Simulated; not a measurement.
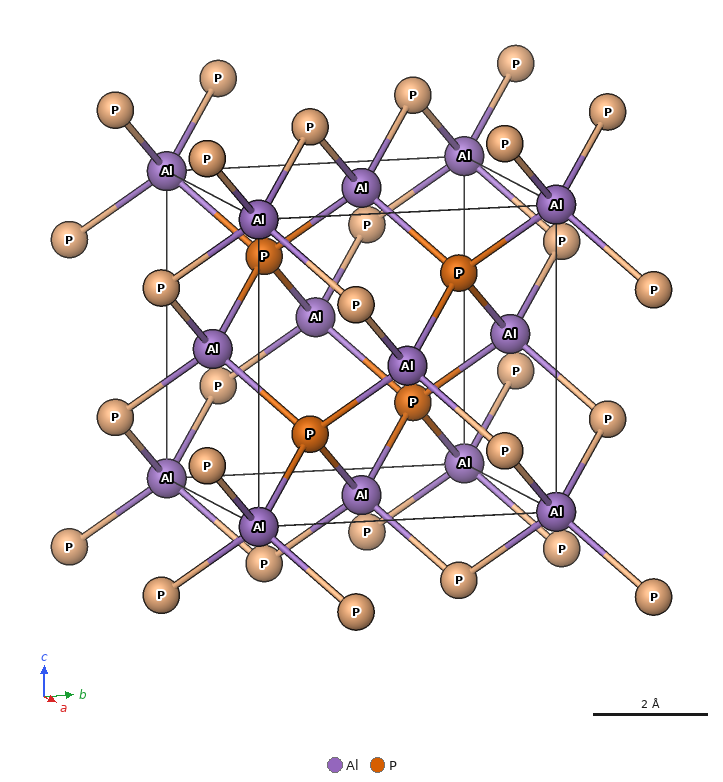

Fig. 1: The input geometry (ball-and-stick view of the cell 4 times as large as that of the calculation, set on its symmetry axes, seen slightly off an axis; neighbours outside the cell are drawn fainter). An atom can appear more than once, as a periodic image. Near neighbours in the periodic cell (some may lie outside the picture): Al has 4 P at 2.37 Å; P has 4 Al at 2.37 Å.

# Wannier-function calculation of AlP

System: AlP (F-43m, 2 atoms in the cell).
Method: DFT, PBE, plane waves, PAW, no spin polarisation.

The structure was built on a prototype by a generator. The geometry comes from this level: r2SCAN. It belongs to a series of runs on one base structure; here: loose tolerance.

### Input
```yaml
crystal:
  lattice:
    - [0.0, 2.7392572093, 2.7392572093]
    - [2.7392572093, 0.0, 2.7392572093]
    - [2.7392572093, 2.7392572093, 0.0]
  atoms:
    - { symbol: Al, position: [0.0, 0.0, 0.0] }
    - { symbol: P, position: [0.25, 0.25, 0.25] }
kpoints:
  mp_grid: { grid: [6, 6, 6] }
  band_path:
    path:
      - [[0.0, 0.0, 0.0], [-0.5, -0.5, -4.840198522671e-17], [-0.375, -0.375, 0.25]]
      - [[-0.375, -3.28076096366e-17, 0.375], [0.0, 0.0, 0.0], [-4.107724114287e-17, -5.737744682164e-18, 0.5], [-0.5, -0.25, 0.25], [-0.5, -0.5, -4.840198522671e-17]]
    npoints: 10
hamiltonian:
  xc: pbe
scf:
  occupations: { method: fixed }
  n_extra_bands: 6
output:
  forces: false
  stress: false
  eigenvalues: true
  wannier:
    kmesh: [6, 6, 6]
    projections: [{ species: P, l: p, shell: 3 }]
    minimise: true
    write_hr: true
    conv_tol: 0.001
    max_iter: 1000
  write_density: true
  write_potential: true
  elf: true
  volumetric_format: npy
```

### File wannier.win
```
! dft wannier90 interface
! projections by site (counted from 0) and shell: 1 3P
! states of the run's bands (counted from 1): 2-4
! their least projectability: 0.6903
num_bands = 3
num_wann  = 3
num_iter  = 2000
conv_tol = 1e-3
conv_window = 5
guiding_centres = true
write_hr = true

begin unit_cell_cart
Ang
                      0.0             2.7392572093             2.7392572093
             2.7392572093                      0.0             2.7392572093
             2.7392572093             2.7392572093                      0.0
end unit_cell_cart

begin atoms_frac
Al                       0.0                      0.0                      0.0
P                       0.25                     0.25                     0.25
end atoms_frac

mp_grid = 6 6 6
```

Launch command:
```bash
dft run input.yaml --threads 4 --pin off --max-ram 3686MiB --backend cpu --events-out ev --progress --plain --runs-dir out
```

### What the program printed
```
scf.n_extra_bands = 6 over 4 filled bands (N_el = 8.0): the run solves 10 bands
Engine: dft, aarch64-unknown-linux-gnu
Pseudopotentials: kind: paw
Pseudopotential: Al, paw, valence charge 3, recommended cutoff 420 eV (normal), Al.paw
Pseudopotential: P, paw, valence charge 5, recommended cutoff 420 eV (normal), P.paw
Functional definition: PBE
  parameter kappa = 0.804
  parameter beta = 0.06672455060314922
  exchange = pbe_x(kappa = kappa, mu = beta*pi^2/3)
  correlation = pbe_c(beta = beta)
Crystal: 2 atoms, lattice volume = 41.108 Å³
Basis set: ecut = 420 eV, 821 PW (Γ)
Bands: 10, of which v1, the nominal top of the filled ones, is band 4 counted from 1 (3 counted from 0)
Symmetry: 24 space group operations
Space group: F-43m (ITA 216), of the structure as read, at distance tolerance 3.5e-5 Å
k-points: 16 of 216 (time reversal used)
Non-local potential: Al, projectors of the file, l = 0: 2, l = 1: 2, l = 2: 1
Non-local potential: P, projectors of the file, l = 0: 2, l = 1: 2, l = 2: 2
PAW form: soft (Blöchl's): semilocal exchange-correlation on the pseudo side does not see the compensation charge
PAW one-centre angular grid: Al, 110 points (default); XC on 64 Gauss nodes
PAW one-centre angular grid: P, 110 points (default); XC on 64 Gauss nodes
Initial density: superposition of atomic densities (neutral atoms: chi_scale 0, normalization atom), corrected by the library's trained network
Initial wavefunctions: pseudopotential atomic-orbital guess
Functional: x = pbe(κ = 0.804, μ = 0.2195149727645171), c = pbe(β = 0.06672455060314922)
SCF iter   1: F=—  HF=-1294.433176 eV  |F-HF|=—  |Δ(HF+E_count)|=         —  Δρ=1.07e-3  dr2=7.56e-4  ethr=1.77e-3  ⟨swp⟩=5.4  Hψ=1034  notcnv=0  defer=60
preconditioner: auto → none  [insulator: Δε(μ)=1.586 eV  Ē_g=11.443 eV  n_scr=8 (ndim 8)  ℏωp=16.4 eV  f_vac=0.000  ε∞_Penn≈3.0]
SCF iter   2: F=—  HF=-1294.432940 eV  |F-HF|=—  |Δ(HF+E_count)|=   2.36e-4  Δρ=3.43e-4  dr2=3.75e-5  ethr=9.45e-6  ⟨swp⟩=2.8  Hψ=387  notcnv=0  defer=63
SCF iter   3: F=—  HF=-1294.432990 eV  |F-HF|=—  |Δ(HF+E_count)|=   4.99e-5  Δρ=1.38e-4  dr2=4.63e-6  ethr=4.69e-7  ⟨swp⟩=2.1  Hψ=195  notcnv=0  defer=59
SCF iter   4: F=—  HF=-1294.432999 eV  |F-HF|=—  |Δ(HF+E_count)|=   8.27e-6  Δρ=2.79e-5  dr2=5.26e-7  ethr=5.79e-8  ⟨swp⟩=2.2  Hψ=198  notcnv=0  defer=61
iter 5 did not close the SCF: its close was put off for the readings that it lacked (scf_convergence_deferred on its scf_iter line)
SCF iter   5: F=-1294.432998 eV  HF=-1294.432998 eV  |F-HF|=1.21e-9  |Δ(HF+E_count)|=   2.05e-7  Δρ=1.81e-6  dr2=1.18e-9  ethr=6.58e-9  ⟨swp⟩=2.5  Hψ=191  notcnv=0  defer=60
SCF iter   6: F=-1294.432998 eV  HF=-1294.432998 eV  |F-HF|=4.29e-10  |Δ(HF+E_count)|=  9.83e-10  Δρ=1.23e-6  dr2=8.91e-10  ethr=1.47e-11  ⟨swp⟩=6.9  Hψ=1213  notcnv=0
SCF 1 converged in 6 iterations: F = -1294.432998 eV  dr2 = 8.91e-10
  greatest PAW one-centre occupation: 0.780 electrons in one spin orbital (limit 2), on the P atom at site 1 (counted from 0), in its partial waves of l = 0
NSCF: frozen V_eff on 62 k-points
NSCF: frozen V_eff on 19 k-points
the Wannier pass solved 19 of the 216 points of its mesh, and has the states at the others by symmetry: states obtained by the crystal's operations at points that were solved too leave a residual of 2.08e-13 eV (read by the count's bands and the next), within 6.67e-6 eV
SCF converged after 6 iterations
Free energy (F): -1294.432998 eV
Harris-Foulkes:  -1294.432998 eV  (|F-HF|=4.29e-10)
Internal energy: -1294.432998 eV  (E = F + TS)
E sigma→0 (E₀):  -1294.432998 eV
Fermi energy:    4.951956 eV
--- Per-component energies (eV) ---
  E_band       = 4.290813
  E_kinetic    = 93.661490
  E_local      = -83.009376  (includes V_loc(G=0)·N_el)
  E_nonlocal   = 44.567003
  E_hartree    = 25.202189
  E_xc         = -101.480110
  E_vxc        = -89.983462  (∫ρ·V_xc dr)
  E_paw        = -1036.893935  (= ΣΔE_a)
  E_vpaw       = -11.349067  (= ΣTr[D̂ρ^β])
  E_aug_tail   = 0.000001  (compensation charges beyond the density's cutoff)
  E_ewald      = -236.480259
  E_smearing   = -0.000000  (= −TS)
  E_closure    = -0.000000  (closes the sum)
  Σ components = -1294.432998   (vs F -1294.432998, Δ=0.00e0)
--- Band table (eV; the first three rows and the last of 16) ---
  k-point 0: bands = ["-6.4904", "4.9520", "4.9520", "4.9520", "8.1721", "9.4982", "9.4982", "9.4982", "13.7301", "13.7301"]
  k-point 1: bands = ["-6.1910", "3.0903", "4.7124", "4.7124", "8.5322", "9.9274", "9.9274", "10.5589", "13.1062", "13.1062"]
  k-point 2: bands = ["-5.4130", "0.6484", "4.3447", "4.3447", "7.9681", "9.9851", "9.9851", "12.8308", "14.0246", "14.0246"]
  k-point 15: bands = ["-4.1486", "-0.0575", "2.0804", "2.3210", "8.2700", "9.2472", "12.5581", "12.8991", "16.1081", "16.7828"]
Wannier search: line search 1 of at most 1000: gauge-dependent spread (as the search counts it) 0.5696467 Å², largest recent change 4.3e-2 Å² and fall left 4.0e-5 Å² against conv_tol 1.0e-3 Å², 0 stops escaped
```

### File rho_z.tsv
```
# z_ang	rho[e/angstrom^3]
# format = dft-planar-average/11
# lattice	0.000000000	2.739257209	2.739257209
# lattice	2.739257209	0.000000000	2.739257209
# lattice	2.739257209	2.739257209	0.000000000
# sites	2
# site	13	0.000000000	0.000000000	0.000000000
# site	15	1.369628605	1.369628605	1.369628605
0.000000	2.226966e-1
0.143478	2.570452e-1
0.286955	2.860227e-1
0.430433	3.049709e-1
0.573910	3.120371e-1
0.717388	3.085546e-1
0.860865	2.975539e-1
1.004343	2.824397e-1
1.147821	2.665128e-1
1.291298	2.519099e-1
1.434776	2.381425e-1
1.578253	2.225756e-1
1.721731	2.031222e-1
1.865209	1.804282e-1
2.008686	1.573804e-1
2.152164	1.369206e-1
2.295641	1.206727e-1
2.439119	1.090064e-1
2.582596	1.015523e-1
2.726074	9.770691e-2
2.869552	9.698849e-2
3.013029	9.929413e-2
3.156507	1.052448e-1
3.299984	1.161759e-1
3.443462	1.334751e-1
3.586940	1.577438e-1
3.730417	1.882530e-1
```

### File v_z.tsv
```
# z_ang	v_es[eV]	v_tot[eV]
# format = dft-planar-average/11
# xc	pbe
# density_cutoff_ev	1680
# datasets	Al=:simpson_from_first_knot:soft	P=:simpson_from_first_knot:soft
# lattice	0.000000000	2.739257209	2.739257209
# lattice	2.739257209	0.000000000	2.739257209
# lattice	2.739257209	2.739257209	0.000000000
# sites	2
# site	13	0.000000000	0.000000000	0.000000000
# site	15	1.369628605	1.369628605	1.369628605
0.000000	1.007175e0	-9.523773e0
0.143478	-1.144248e-1	-1.097925e1
0.286955	-1.513340e0	-1.258156e1
0.430433	-2.940369e0	-1.408486e1
0.573910	-4.068901e0	-1.519137e1
0.717388	-4.632730e0	-1.567036e1
0.860865	-4.529498e0	-1.544666e1
1.004343	-3.835938e0	-1.457114e1
1.147821	-2.706588e0	-1.314676e1
1.291298	-1.249445e0	-1.128746e1
1.434776	4.895277e-1	-9.090915e0
1.578253	2.408539e0	-6.719256e0
1.721731	4.284810e0	-4.407935e0
1.865209	5.854271e0	-2.403358e0
2.008686	6.944859e0	-9.101392e-1
2.152164	7.561758e0	5.190474e-2
2.295641	7.821368e0	5.859101e-1
2.439119	7.789595e0	7.251346e-1
2.582596	7.479331e0	4.913194e-1
2.726074	6.882740e0	-1.308643e-1
2.869552	6.025635e0	-1.112145e0
3.013029	5.041985e0	-2.269548e0
3.156507	4.121367e0	-3.505527e0
3.299984	3.386397e0	-4.793598e0
3.443462	2.825175e0	-6.019133e0
3.586940	2.333270e0	-7.153621e0
3.730417	1.783129e0	-8.282380e0
```

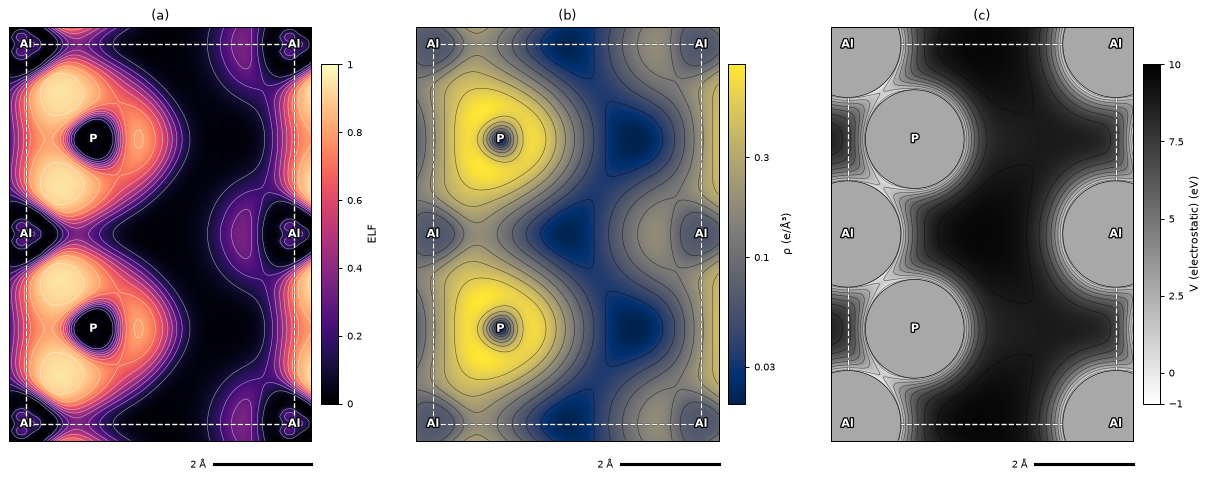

Fig. 2: (a) ELF; (b) valence charge density (pseudo); (c) electrostatic potential (local pseudopotential plus Hartree) felt by an electron on the (101) plane of the conventional cell. Grey discs, where drawn, cover atomic cores. Al–P (2.37 Å): the density is about 0.52 e/Å³ at the midpoint; the ELF peaks at about 0.95 between the atoms (a covalent bond). Away from the nuclei the density in this plane falls to 0.02 e/Å³ at its lowest. Outside the cores the potential energy rises away from the atoms and is highest about 2.4 Å from the nearest atoms; outside the discs it spans about 10 eV, and its zero is arbitrary. Core electrons are frozen (PAW), so the fields are smoothed inside the atomic spheres.

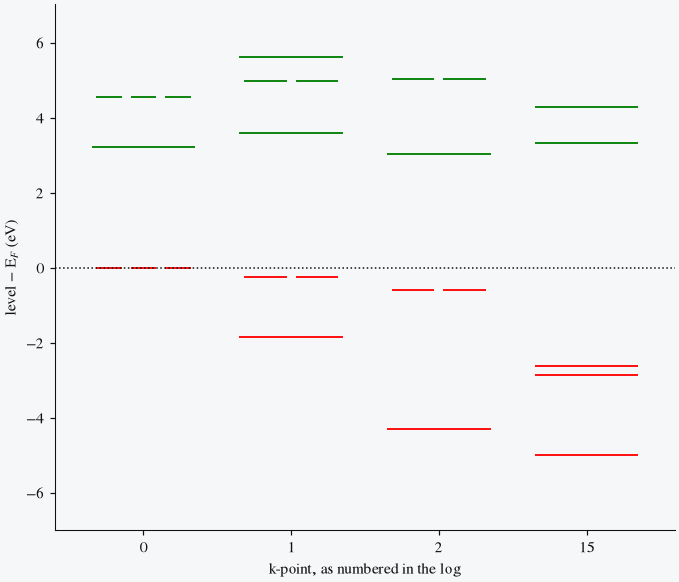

Fig. 3: Kohn–Sham levels near the Fermi level (dotted) at the few k-points that the log prints; levels within 0.02 eV of each other stand side by side. Among these points the highest filled and lowest empty levels are 3.02 eV apart; the gap on the full mesh, 1.60 eV, has an edge at a point that isn't printed.

### Summary

| quantity | value |
| --- | --- |
| outcome | converged |
| space group (tolerance 0.01 Å) | F-43m (216) |
| electrons treated | 8 |
| free energy | −1294.4330 eV |
| total spread of the Wannier functions | 7.983 Å² |
| Fermi energy | 4.952 eV |
| gap on the k-point mesh | 1.60 eV |
| hardware | 4 threads of Arm Neoverse V1, 24 GiB of memory available, shared host |
| wall time | 0.95 s (CPU time 3 s) |
| peak memory | 0.27 GiB |

Settings chosen away from the usual ones: loose tolerance.
